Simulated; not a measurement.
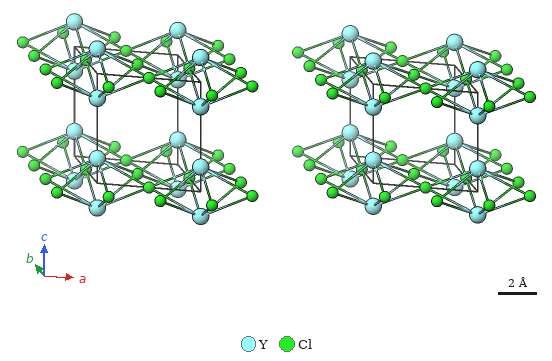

Two geometries of crystalline Y2Cl3 (a generated structure, set up in P6/mmm) (coarse preliminary run), drawn at one scale. One is the start of a relaxation, the other its converged end. Style: ball-and-stick. Shown: the cell of the calculation, slightly off an axis.

Computed with DFT PBE, scalar-relativistic, plane waves, PAW. Set-up: plane-wave cutoff 420 eV; k-point mesh 3 × 3 × 4; occupations gaussian; smearing width 0.1 eV; no spin polarisation; cell and atoms relaxed; force threshold 0.04 eV/Å; at most 70 steps.

Q: Which geometry has the lower energy?

A: The left one is the relaxed one. The largest moves relative to the cell, 0.045 Å, are those of Y atoms. Cl stays in place. Cell: a = b 5.883 → 5.823 Å (−1.0 %), c 5.494 → 6.077 Å (+10.6 %). Volume +8.4 %. Some distances before and after: Y–Y 2.938 → 3.341 Å, Y–Y 2.555 → 2.736 Å, Cl–Y 3.207 → 3.217 Å. Bond angles that change, for instance: Cl–Y–Cl 133.0° → 129.7°, Y–Cl–Y 133.0° → 129.7°. The space group stays P6/mmm (No. 191). Over 5 accepted moves (6 points after the start) the energy falls by 73.2 meV per atom. The largest force component goes from 0.28 to 0.0012 eV/Å. The pressure goes from 2.32 to 0.02 GPa. At 1 point the geometry stayed and the basis and grid were re-selected for the new cell (energy shift of 0.1 meV per atom at most each time).

Limits of the set-up: an odd number of electrons was run without spin polarisation, which fails if the electron would localise.

Run time: the PBE cell relaxation behind this (5 atoms in its input) needed 21 s of wall time on one thread of Arm Neoverse V1, with a peak memory of 0.4 GiB. Launch command: `dft run input.yaml --threads 1 --pin off --max-ram 2048MiB --backend cpu --events-out ev --progress --plain --runs-dir out`. The host was shared with other jobs. The program was a development build.
